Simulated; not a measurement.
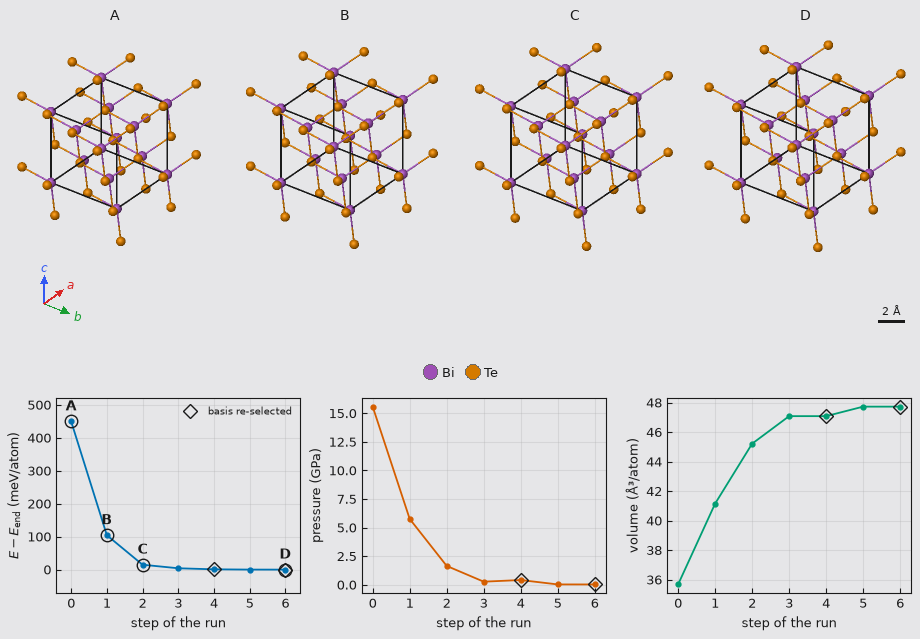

Frames of a relaxation of crystalline BiTe (built on the zinc blende_216 type) (coarse preliminary run), marked on the history of the run. The picture is a ball-and-stick view of the conventional cell (4 times the calculation's cell), seen from a free direction. Lengths and directions refer to the drawn axes.

Case: zinc blende type (F-43m, No. 216).

The calculation used an electronic-structure code, DFT PBE, scalar-relativistic, plane waves, PAW. (plane-wave cutoff 420 eV; k-point mesh 4 × 4 × 4; occupations gaussian; smearing width 0.1 eV; no spin polarisation; cell and atoms relaxed; force threshold 0.04 eV/Å; at most 70 steps)

Question: What happens along the run?

Answer: The energy falls by 450 meV per atom in 4 accepted moves (6 points after the start). All forces vanish by symmetry, so only the cell relaxes. The pressure goes from 15.59 to 0.03 GPa. The SCF was repeated twice at an unchanged geometry on a basis and grid sized afresh for the cell, which shifted the energy by 3.2 meV per atom at most. The atoms keep their places relative to the cell (all moves are under 0.005 Å). The drawn cell changes as follows: a = b = c 6.584 → 7.255 Å (+10.2 %); the volume changes by +33.8 %. Among the contacts that change: Bi–Te 2.851 → 3.141 Å. The space group stays F-43m (No. 216). Energy changes below include the shifts from bases selected anew. From step 0 to 1: volume +15.3 %, energy −345 meV per atom. From step 1 to 2: volume +9.9 %, energy −89.5 meV per atom. From step 2 to 6: volume +5.6 %, energy −14.8 meV per atom.

Run time: the PBE cell relaxation behind this (2 atoms in its input) took 9.4 s on one thread of Intel Xeon 6975P-C (Granite Rapids), with a peak memory of 0.38 GiB. Launch command: `dft run input.yaml --threads 1 --pin off --max-ram 2560MiB --backend cpu --events-out ev --progress --plain --runs-dir out`. The host was shared with other jobs. The program was a development build.
